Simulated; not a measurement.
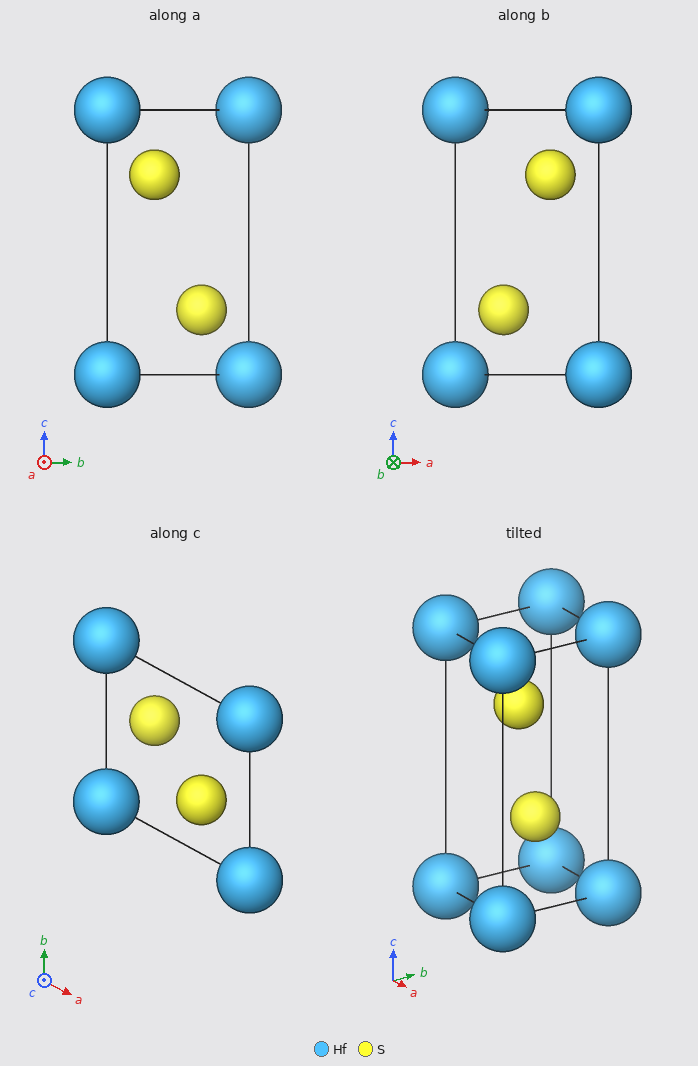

Figure: spheres-only view along the a axis, along the b axis, along the c axis and slightly off an axis. The unit cell is outlined; an atom on or near a face, edge or corner is repeated at each equivalent position.

Lattice parameters: a = 3.631 Å, b = 3.583 Å, c = 5.878 Å, α = 90.00°, β = 90.00°, γ = 118.71°. Put a along x and b in the xy plane.

Write down what is shown as a POSCAR file, with free fractional coordinates to two decimals.

Answer.
```
Hf S
1.0
     3.631    0.000    0.000
    -1.721    3.143    0.000
     0.000    0.000    5.878
Hf S
1 2
Direct
  0.00 0.00 0.00
  0.34 0.67 0.24
  0.66 0.33 0.76
```

Origin of the cell: a structure type filled with these elements by a generator (whether the compound takes this form wasn't checked). The cell was then strained or its atoms displaced on purpose. It was run through an electronic-structure code as a DFT input.

Timing: the r2SCAN single point behind this (3 atoms in its input) took 35 s of wall time on 4 threads of Intel Xeon at 2.5 GHz (Skylake/Cascade Lake), with a peak memory of 0.85 GiB. The host was shared, so the time is rough. The program was a development build.
